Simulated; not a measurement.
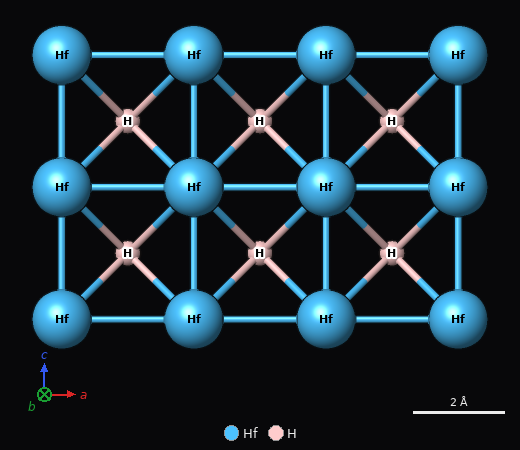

Solid HfH (a generated structure, set up in Pm-3m), before the relaxation. The picture is a ball-and-stick view of the cell of the calculation, repeated 3 × 1 × 2 with one cell outlined, seen along the b axis.

All numbers below come from DFT PBE, scalar-relativistic, plane waves, PAW.

Input file:
```yaml
crystal:
  lattice:
    - [2.9193206793, 0.0, 0.0]
    - [0.0, 2.9193206793, 0.0]
    - [0.0, 0.0, 2.9193206793]
  atoms:
    - { symbol: Hf, position: [0.0, 0.0, 0.0] }
    - { symbol: H, position: [0.5, 0.5, 0.5] }
basis:
  ecutwfc: 420
kpoints:
  mp_grid: { grid: [18, 18, 18] }
hamiltonian:
  xc: pbe
scf:
  occupations: { method: gaussian, width: 0.1 }
output:
  forces: true
  stress: true
  eigenvalues: true
relax:
  adjacent_minimum: "off"
  f_tol: 0.01
  max_steps: 80
  cell: { stress_tol: 0.05 }
```

Command:
```bash
dft run input.yaml --threads 1 --pin off --max-ram 2560MiB --backend cpu --events-out ev --progress --plain --runs-dir out
```

**Predict the outcome.**

After 2 accepted moves (5 points after the start) the energy has fallen by 0.9 meV per atom. All forces vanish by symmetry, so only the cell relaxes. The pressure goes from −1.55 to 0.00 GPa. The line search rejected the trial step at point 1 of the run, counted from 0. At 2 points the geometry stayed and the basis and grid were re-selected for the new cell (energy shift of 0.1 meV per atom at most each time). No atom moves by more than 0.005 Å relative to the cell. The volume changes by −1.5 %, with a = b = c 2.919 → 2.905 Å (−0.5 %). Some distances before and after: Hf1–Hf1 2.919 → 2.905 Å, Hf1–H2 2.528 → 2.516 Å. The space group stays Pm-3m (No. 221).

Step by step:

| step | E − E(0), meV/atom | pressure, GPa | volume, Å³/atom | note |
| --- | --- | --- | --- | --- |
| 0 | 0.00 | -1.55 | 12.440 |  |
| 1 | 0.82 | 2.45 | 11.988 | rejected |
| 2 | -1.01 | -0.05 | 12.261 |  |
| 3 | -0.91 | -0.05 | 12.261 | same geometry, new basis |
| 4 | -0.91 | 0.00 | 12.254 |  |
| 5 | -0.91 | 0.00 | 12.254 | same geometry, new basis |

The structure at the end:

```
CELL_PARAMETERS angstrom
2.90473 0.00000 0.00000
0.00000 2.90473 0.00000
0.00000 0.00000 2.90473
ATOMIC_POSITIONS crystal
Hf 0.00000 0.00000 0.00000
H 0.50000 0.50000 0.50000
```

The PBE cell relaxation behind this (2 atoms in its input) needed 34 s of wall time on one thread of Arm Neoverse V1, with a peak memory of 0.38 GiB. The host was shared, and the program was a development build.
